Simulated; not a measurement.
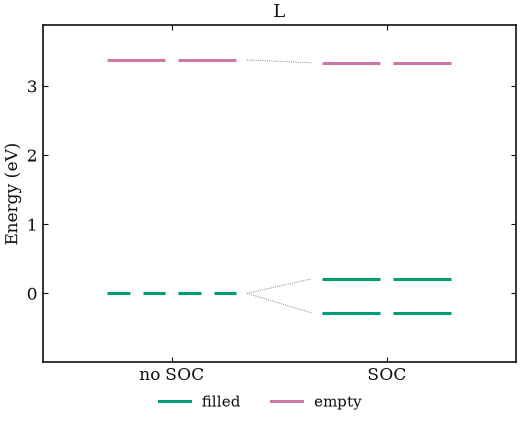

Levels at L, each bar one state with spin counted. Zero is the valence top without spin-orbit coupling, and the two sets are aligned on the mean of the six top valence states at L.

System: rocksalt AgI, space group Fm-3m (No. 225), 2 atoms in the primitive cell, relaxed with r2SCAN; cubic a = 6.125 Å. Run without spin-orbit coupling: PBE, built-in PAW set, 8×8×8 k mesh, 420 eV cutoff, Fermi-Dirac smearing of 0.02 eV. Run with it: PBE, built-in PAW set, 8×8×8 k mesh, 420 eV cutoff, Fermi-Dirac smearing of 0.02 eV. Neither carries moments.

Q: How does spin-orbit coupling change the valence top at L?

A: Without it a twofold level lies 2.608 eV above a single one. The coupling mixes them into three pairs, the lower two 0.492 and 2.744 eV under the top one.

Q: What happens to the direct gaps?

A: The vertical gap goes from 3.38 to 3.13 eV at L.

Q: And the smallest gap over all k points computed?

A: It narrows from 0.68 eV (valence top at L, conduction bottom at X) to 0.44 eV.

LDA, GGA and most meta-GGA functionals understate gaps. The usual form of AgI is wurtzite or zincblende.

Run times: of two timed runs behind this (inputs of 2 atoms), the shorter took 3.3 s of wall time and the longer 15 s, on 2 threads of Arm Neoverse N1. Of these: PBE band structure, 3.3 s. The hosts were shared with other jobs. The program was a development build.
